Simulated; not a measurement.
The input:

```
crystal:
  lattice:
    - [0.0, 2.9754044234, 2.9754044234]
    - [2.9754044234, 0.0, 2.9754044234]
    - [2.9754044234, 2.9754044234, 0.0]
  atoms:
    - { symbol: Mg, position: [0.0, 0.0, 0.0] }
    - { symbol: Te, position: [0.5, 0.5, 0.5] }
kpoints:
  mp_grid: { grid: [6, 6, 6] }
  band_path:
    path:
      - [0.0, 0.0, 0.0]
      - [0.5, 0.0, 0.5]
      - [0.625, 0.25, 0.625]
      - [0.375, 0.375, 0.75]
      - [0.5, 0.5, 0.5]
      - [0.5, 0.25, 0.75]
      - [-0.070312, 0.0, 0.070313]
      - [0.0, 0.5, 0.5]
    npoints: 1
hamiltonian:
  xc: hse06
scf:
  occupations: { method: fixed }
  n_extra_bands: 4
output:
  forces: true
  stress: true
  eigenvalues: true
```

Command:
```bash
dft run input.yaml --threads 2 --pin off --max-ram 2211MiB --backend cpu --events-out ev --progress --plain --runs-dir out
```

What does the calculation give for the electronic structure?

There is a gap; over the k points computed it is 1.07 eV (indirect; the smallest direct gap is 3.04 eV). The upper group of valence states starts about 5.3 eV under the valence-band top, with a gap beneath it; it holds about 6 electrons a cell.

Spin-orbit coupling is left out, which matters for Te.

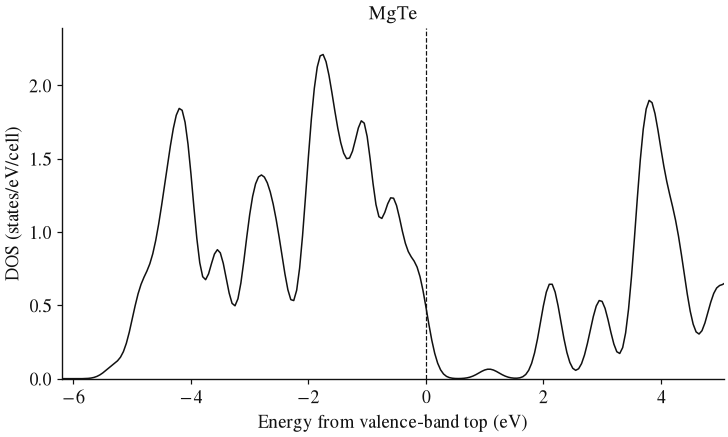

Density of states. Energies are counted from the top of the valence band. The curve is built from the levels of the k mesh with Gaussians 0.4 eV wide, which also blur the band edges.

The HSE06 single point behind this (2 atoms in its input) took 50 s of wall time on 2 threads of Arm Neoverse V2. The host was shared with other jobs. The program was a development build.
